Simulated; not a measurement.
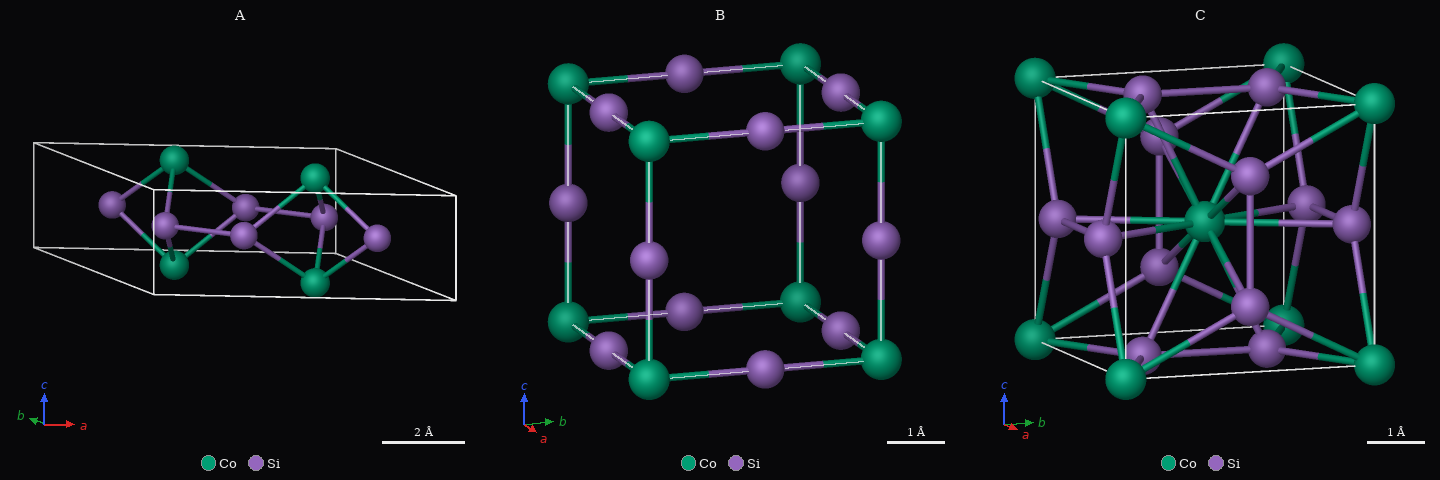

Three structures of CoSi$_{3}$, each relaxed to rest (conventional cells in solid outline, small ones repeated, each panel with its own scale). Method: DFT PBE, scalar-relativistic, plane waves, PAW, without spin polarisation (spin-restricted runs, not always the ground states).

Name the structure in each panel.

Answer. A: 8 atoms a cell on a primitive hexagonal lattice, P6/mmm; B: ReO₃ type, Pm-3m; C: Cr₃Si (A15) type, Pm-3n.

Which of these is lowest in energy, and how far above it do the others lie?

Answer. A, then C (+358 meV/atom) and B (+637 meV/atom), energies at zero smearing.

Collect the results in a table.

Answer.
| panel | structure | E − E(lowest) (meV/atom) | volume (Å³/atom) | gap (eV) |
| --- | --- | --- | --- | --- |
| A | P6/mmm | 0 | 15.6 | metal |
| C | Pm-3n | 358 | 12.6 | metal |
| B | Pm-3m | 637 | 20.1 | metal |

Some of these may be structure types tried for this composition rather than known phases, and the most stable form need not be among them. Gaps are taken on the k-mesh, the band path or extra points of each run.

Timing: 3 timed runs behind this (PBE cell relaxation; inputs of 4 to 8 atoms) took 81 s to 1.8 min of wall time each, on one thread of Arm Neoverse V1 or Intel Xeon at 2.5 GHz (Skylake/Cascade Lake). The hosts were shared with other jobs. The program was a development build.
